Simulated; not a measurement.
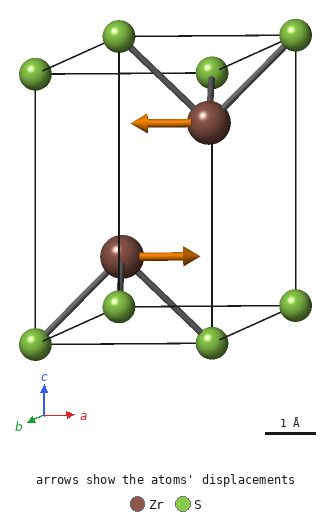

One vibrational mode of solid Zr2S (a generated structure) at the zone centre. The orange arrows are the displacements of the atoms (eigenvector over the root of the mass), of arbitrary overall length and sign. Style: ball-and-stick. Shown: the cell of the calculation, from a free direction.

Theory: DFT PBE, scalar-relativistic, plane waves, PAW. Settings: plane-wave cutoff 420 eV; k-point mesh 18 × 18 × 8; occupations fermi dirac; smearing width 0.15 eV; no spin polarisation.

The frequencies depend somewhat on the k-mesh and the smearing.

### Give the symmetry, activity and frequency of this mode.

This is the E_g mode (doubly degenerate; one member of the set is drawn) at 3.70 THz, the lowest optical level, Raman-active by symmetry. The S atoms stay at rest; atoms of one kind move against one another, with no net shift of their sublattice.

Limits of the set-up: without a dispersion correction the spacing of layers or molecules that only dispersion holds together is unreliable.

A run of the PBE phonon calculation behind this took 27 min of wall time on one thread of Arm Neoverse V2, with a peak memory of 1.8 GiB. The command was `dft run input.yaml --threads 1 --pin off --max-ram 2560MiB --backend cpu --events-out ev --progress --plain --runs-dir out`. The host was shared with other jobs. The program was a development build.
